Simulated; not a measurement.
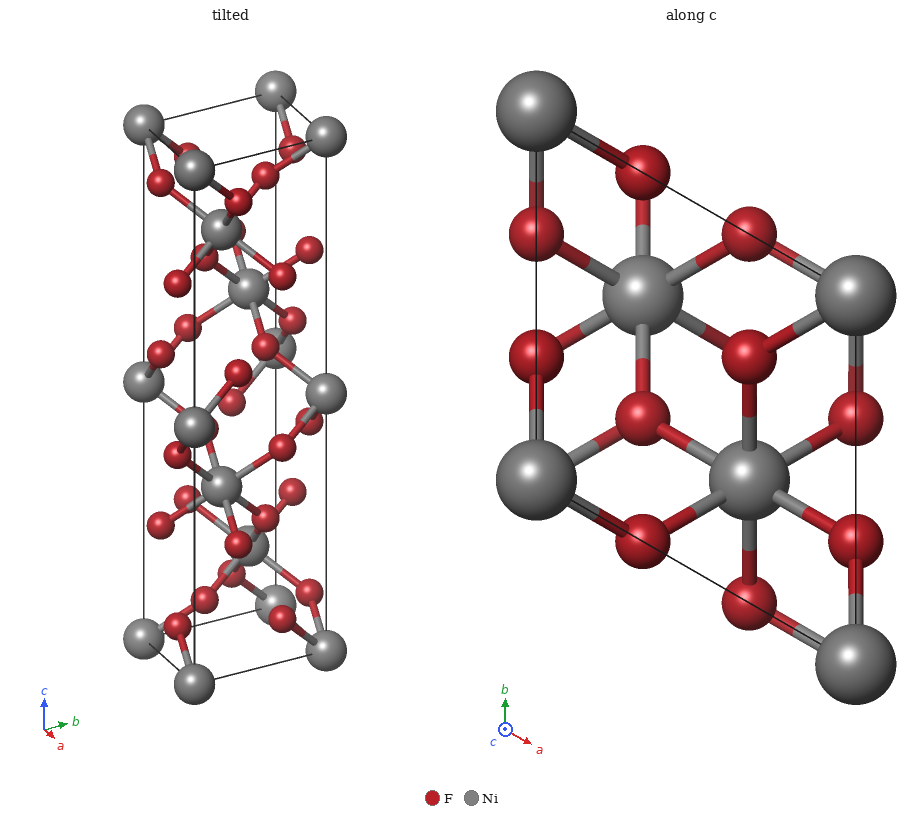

We look at a ball-and-stick model of the crystal slightly off an axis and along the c axis. The lines enclose the conventional unit cell; boundary atoms appear with their images. Cell: a = 4.93 Å, b = 4.93 Å, c = 13.89 Å, α = 90.00°, β = 90.00°, γ = 120.00°.

Note that this is a generated cell, made by putting these elements into a known structure type (the compound may or may not exist in this form), and that it hasn't been relaxed. It was the input of a calculation with the program.

Describe the crystal.

Answer. The formula is NiF3. Space group R-3c (No. 167), lattice rhombohedral (trigonal R). It has 24 atoms to the cell (6 Ni, 18 F). F bonds to two Ni in a bent arrangement at about 2.0 Å. Each Ni atom is coordinated by six F in an octahedral arrangement at about 2.0 Å. The bonds build a three-dimensional framework.

The calculation used DFT, PAW plane waves, PBE+U, with a kinetic-energy cutoff of 420 eV, k-points about 0.31 Å⁻¹ apart, Fermi-Dirac smearing of 0.057 eV, U_eff = 4.85 eV on Ni d, collinear spins.

Which atoms carry magnetic moments in this run, and how do they order?

Answer. The state reached has parallel main moments. Sizes: Ni 1.4 μB; net moment 2.0 μB in the run's cell of 8 atoms.

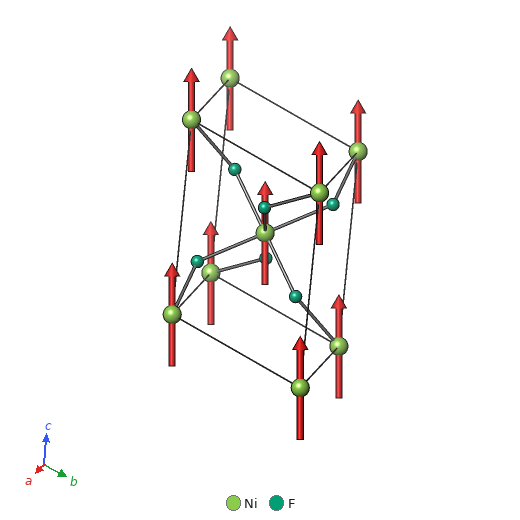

Site moments above 0.25 μB as arrows, small induced ones on non-metal atoms left out (red along the largest or up, blue against, purple across). The run's cell of 8 atoms is drawn, so axes and origin can differ from the first picture.

What does the calculation say: metal or gapped?

Answer. No gap: in this calculation bands cross the Fermi level.

What are the atomic charges by Bader's partition?

Answer. Ni +1.59 e; F -0.53 e.

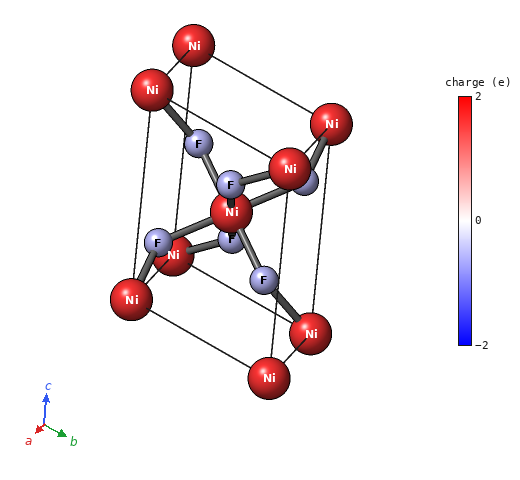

The atoms coloured by those charges. The run's cell of 8 atoms is drawn, so axes and origin can differ from the first picture.

Is this an equilibrium geometry for the method given?

Answer. No. The largest force is 0.79 eV/Å, on F. The pressure is -9.6 GPa, so the cell would contract.

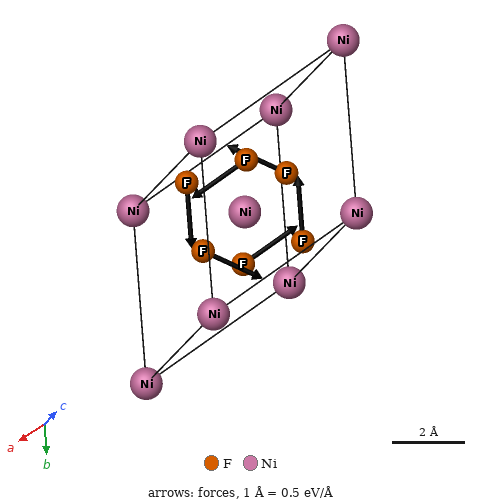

The forces as arrows. The run's cell of 8 atoms is drawn, so axes and origin can differ from the first picture.

Time and hardware: the run behind this (8 atoms in its input) took 2.1 min of wall time on one thread (processor not recorded). The program was a development build.
